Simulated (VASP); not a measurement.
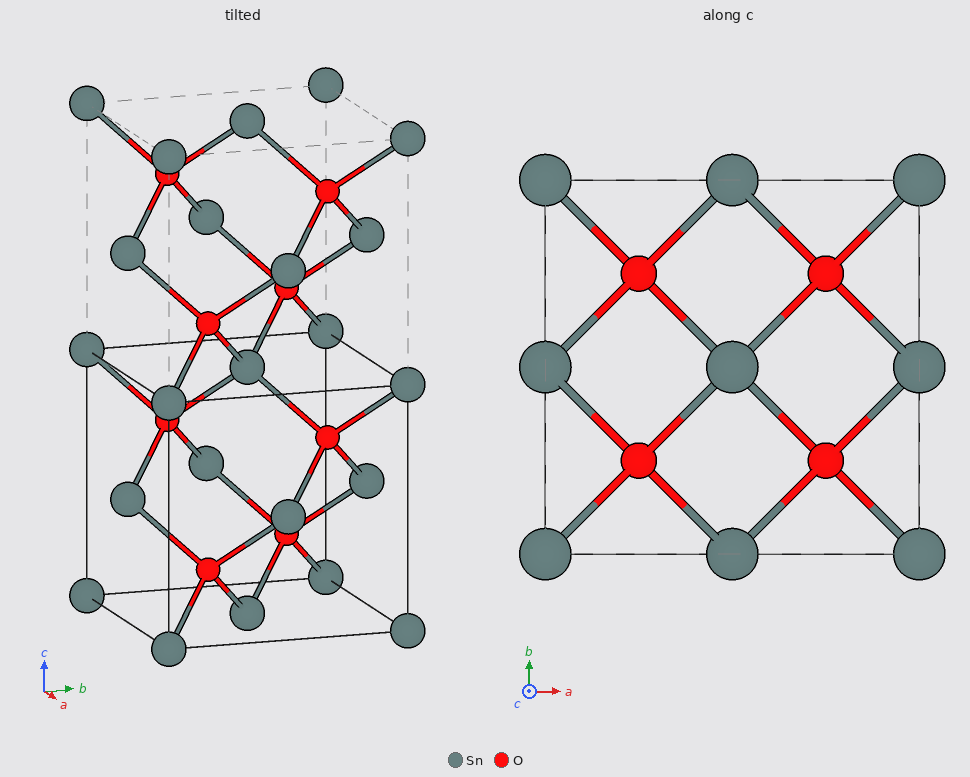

View slightly off an axis and along the c axis, drawn as a ball-and-stick model. The drawing covers 1×1×2 cells, and the solid lines enclose one conventional unit cell.

SnO, space group F-43m (No. 216), a = 5.42 Å, b = 5.42 Å, c = 5.42 Å, α = 90.00°, β = 90.00°, γ = 90.00°.

Method: DFT, r2SCAN, plane waves, PAW (VASP 6.6.1); a cutoff energy of 520 eV, k-points about 0.25 Å⁻¹ apart, Fermi-Dirac smearing of 0.02 eV.

Question: How large a gap does the method give, if there is one?

Answer: No gap: in this calculation bands cross the Fermi level.

Question: Give the pressure and its sign.

Answer: The computed pressure is 0.3 GPa (compressed: it would expand).

The initial geometry was a structure type filled with these elements by a generator (whether the compound takes this form wasn't checked). Earlier steps of the study may have refined or changed the cell and positions. It went into a calculation with VASP.

The r2SCAN single point behind this (2 atoms in its input) needed 35 s of wall time on one MPI rank of Intel Xeon 6975P-C. Command: `mpirun -np 1 vasp_std`. The host was shared with other jobs.
